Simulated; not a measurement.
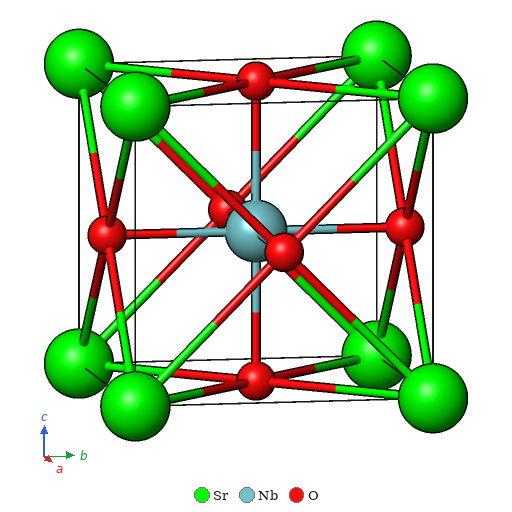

System: SrNbO₃, space group Pm-3m (No. 221) (cell built by us, not taken from a database). The picture shows the cell.

Input of the run:
```
crystal:
  lattice:
    - [4.0628720506, 0.0, 0.0]
    - [0.0, 4.0628720506, 0.0]
    - [0.0, 0.0, 4.0628720506]
  atoms:
    - { symbol: Sr, position: [0.0, 0.0, 0.0] }
    - { symbol: Nb, position: [0.5, 0.5, 0.5] }
    - { symbol: O, position: [0.5, 0.0, 0.5] }
    - { symbol: O, position: [0.5, 0.5, 0.0] }
    - { symbol: O, position: [0.0, 0.5, 0.5] }
basis:
  ecutwfc: 420
kpoints:
  mp_grid: { grid: [10, 10, 10] }
hamiltonian:
  xc: pbe
scf:
  occupations: { method: fermi_dirac, width: 0.15 }
output:
  forces: true
  stress: true
  eigenvalues: true
elastic:
  mode: relaxed_ion
  amplitude: 0.005
  stencil: two_point
```

Command:
```bash
dft run input.yaml --threads 1 --pin off --max-ram 2560MiB --backend cpu --events-out ev --progress --plain --runs-dir out
```

Computed with an electronic-structure code: elastic stress-strain coefficients at zero temperature from small strains of the given cell, Voigt order xx yy zz yz xz xy, Cartesian axes of the cell vectors; plane waves with PAW datasets, Γ-centred k mesh. Level: PBE, no spin polarisation.

wave cutoff 420 eV; k mesh 10×10×10; occupations Fermi–Dirac; smearing width 0.15 eV; ions relaxed; strain amplitude 0.005.

Describe the result: the sound velocities against the direction of travel in the xy, xz and yz planes, from the elastic constants and the density.

Along x the longitudinal wave runs at 7.75 km/s and the transverse ones at 3.27 and 3.27 km/s, the same along y and z; along x + y they run at 6.97, 4.71 and 3.27 km/s (density 5.66 g/cm³). Over all directions E runs from 163 to 303 GPa, a ratio of 1.86. E is 303 GPa along x, y and z alike, and 163 GPa along the body diagonal x + y + z. The Hill averages are K = 173 GPa and G = 81 GPa, Poisson's ratio 0.30; K/G = 2.12.

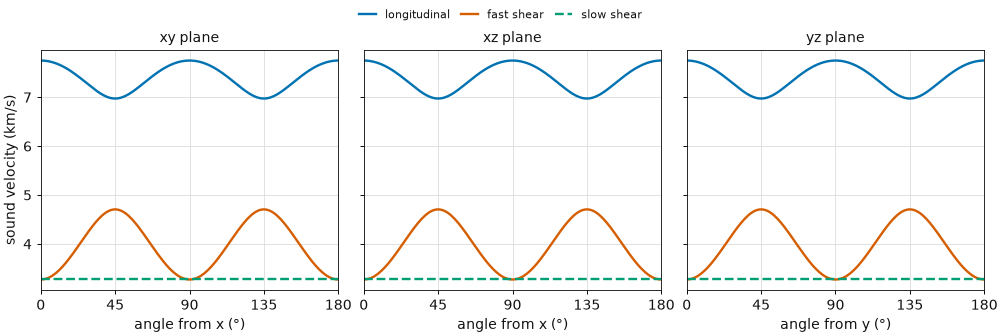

Note: a known weakness of the program can leave such a cell on a higher state; metal sensitive to the k mesh; no spin polarisation, a magnetic state may lie lower.

The PBE elastic-constant run behind this (5 atoms in its input) needed 89 s of wall time on one thread of Arm Neoverse V1, with a peak memory of 0.56 GiB. The host was shared with other jobs. The program was a development build.
